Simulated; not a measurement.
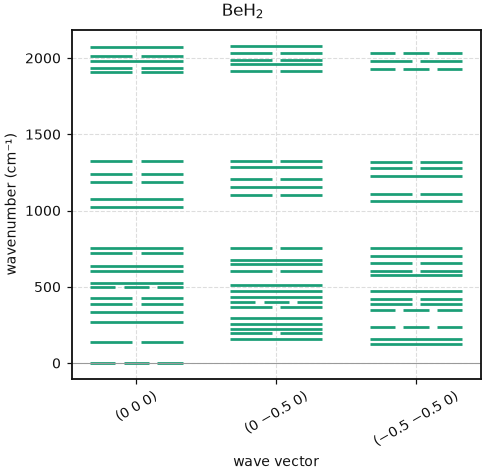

Phonon frequencies at several wave vectors (in fractions of the reciprocal vectors of the given cell) for BeH₂, space group Cc (No. 9) (cell built by us, not taken from a database). Imaginary frequencies are drawn as negative.

No frequency is imaginary, so the structure is stable to these displacements at the wave vectors computed. The highest mode among the wave vectors computed lies at 2081.1 cm⁻¹, at (0 −0.5 0) (at the zone centre itself the field of polar modes is left out).

Computed with an electronic-structure code: harmonic phonon frequencies at the irreducible points of a q mesh with atoms at rest in the given cell, q in fractions of the reciprocal cell vectors, no long-range term at q = 0, imaginary frequencies are negative, the first points where there are many; plane waves with PAW datasets. Level: PBE, no spin polarisation.

wave cutoff 420 eV; k mesh 6×6×4; occupations fixed; pressure 0 GPa; phonon method linear response; q mesh 2×2×1.

Structure:
```xyz
12
Lattice="3.4945 -2.1035 -0.0002 3.4945 2.1035 -0.0002 -2.2734 0.0000 6.7315" Properties=species:S:1:pos:R:3 pbc="T T T"
Be    0.6272    0.9257    5.8915
Be    1.7639   -0.9257    2.5258
Be    5.2398    0.8750    0.0021
Be    4.1031   -0.8750    3.3679
H     3.8748    1.2765    0.1577
H     2.7381   -1.2765    3.5235
H     0.2727   -0.4578    5.8357
H     4.0635    0.4503    2.8208
H     2.9268   -0.4503    6.1865
H     1.4094    0.4578    2.4699
H     1.2463    1.2297    4.6434
H     2.3830   -1.2297    1.2777
```

Run time: the PBE phonon run behind this took 11 min on one thread of Arm Neoverse V2, with a peak memory of 0.84 GiB. The command was `dft run input.yaml --threads 1 --pin off --max-ram 2560MiB --backend cpu --events-out ev --progress --plain --runs-dir out`. The host was shared, so the time is rough. The program was a development build.
